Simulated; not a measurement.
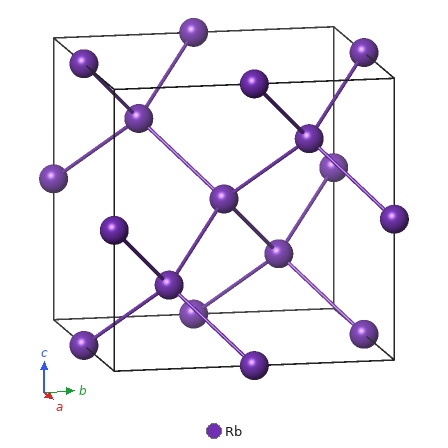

System: Rb, space group Fd-3m (No. 227). The picture shows the conventional cell.

Structure:
```yaml
crystal:
  lattice:
    - [0.00000, 5.07392, 5.07392]
    - [5.07392, 0.00000, 5.07392]
    - [5.07392, 5.07392, 0.00000]
  atoms:
    - { symbol: Rb, position: [0.12500, 0.12500, 0.12500] }
    - { symbol: Rb, position: [0.87500, 0.87500, 0.87500] }
```

One of the inputs:
```
crystal:
  lattice:
    - [0.0, 5.005340672, 5.005340672]
    - [5.005340672, 0.0, 5.005340672]
    - [5.005340672, 5.005340672, 0.0]
  atoms:
    - { symbol: Rb, position: [0.125, 0.125, 0.125] }
    - { symbol: Rb, position: [0.875, 0.875, 0.875] }
hamiltonian:
  xc: pbesol
  pseudopotentials:
    kind: paw
    paw:
      Rb: "pseudopotentials/Rb.paw"
basis:
  ecutwfc: 420
  fft_grid_basis: typed
kpoints:
  mp_grid: { grid: [6, 6, 6], shift: [0, 0, 0] }
magnetization:
  spin_polarized: false
scf:
  occupations: { method: fermi_dirac, width: 0.1 }
  lower_state_search: "off"
output:
  stress: true
```

Calculation: plane-wave DFT, scalar-relativistic PAW made under PBE with cores redone for the functional, no dispersion; the given relaxed cell is scaled uniformly, energy at zero smearing counts from the unscaled cell, pressure at the given Fermi-Dirac smearing is positive in compression. Level: PBEsol, no spin polarisation.

```
       setting   value
   wave cutoff  420 eV
smearing width  0.1 eV
        k mesh   6×6×6
```

V(given) is 130.63 Å³/atom.

Describe the result: the energy change per atom and pressure against V/V(given). The V/V(given) takes the values 0.88, 0.92, 0.96, 1.00, 1.04, 1.08, 1.12.

A third-order Birch–Murnaghan fit gives V0 = 130.78 Å³/atom, B0 = 1.09 GPa and B′ = 3.4. The energy change per atom is 7.84 meV at V/V(given) 0.88 and 5.30 meV at 1.12; the lowest computed point is at V/V(given) 1.00 (0.00 meV), in a single well. The pressure falls from 0.17 GPa at V/V(given) 0.88 to −0.10 GPa at 1.12, and changes sign near 1.00.

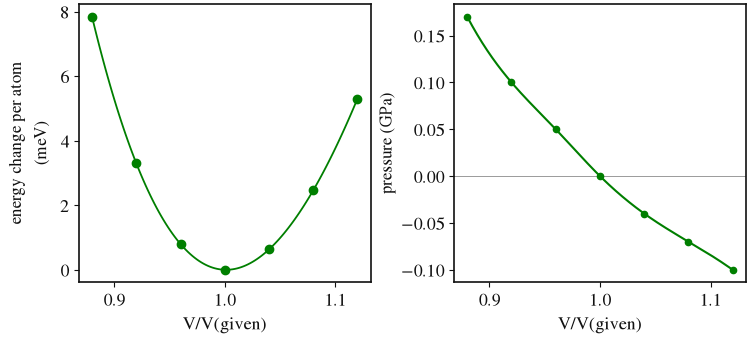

Cost: 7 timed runs behind this (PBEsol equation of state; inputs of 2 atoms) took 1.4 to 1.9 s of wall time each (median 1.8 s), on 2 threads of Intel Xeon Platinum 8259CL (Skylake/Cascade Lake). The hosts were shared, and the program was a development build.
